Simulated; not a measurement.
System: BaTl₂.

Computed with an electronic-structure code: a formula put on the sites of a structure type, uncorrected energy per atom over the elements' standard states (H N O F Cl as gases), plane-wave PAW DFT, cell and atoms relaxed at 0 K and 0 GPa, spin start parallel or as listed, metals to 4 meV/atom. Level: PBE, no spin polarisation.

- wave cutoff: 420 eV

The names give the starting types; a cell can relax into another structure.

What does the calculation give for the formation energy of each starting structure type? The cases: cuprite type; ThCu2 type; cubic Laves (C15).

The lowest are cubic Laves (C15) and ThCu2 type, which are equal within what the calculation resolves; cuprite type is 1.084 eV/atom higher.

| starting structure type | formation energy (eV/atom) | volume per atom (Å³) | final space group number |
| --- | --- | --- | --- |
| cuprite type | 0.746 | 76.61 | 224 |
| ThCu2 type | −0.336 | 35.77 | 191 |
| cubic Laves (C15) | −0.338 | 34.78 | 227 |

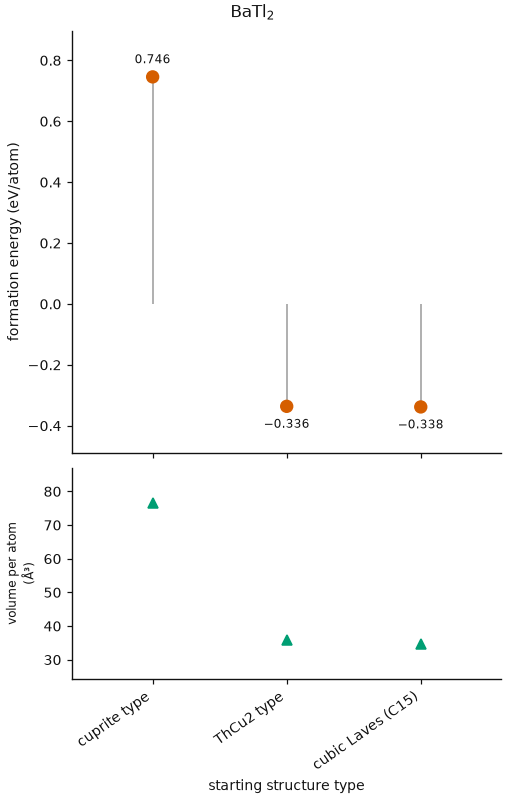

Time and hardware: 3 timed runs behind this (PBE cell relaxation; inputs of 3 to 6 atoms) took 52 to 86 s of wall time each, on one thread of Intel Xeon 6975P-C (Granite Rapids). The hosts were shared, so the times are rough. The program was a development build.
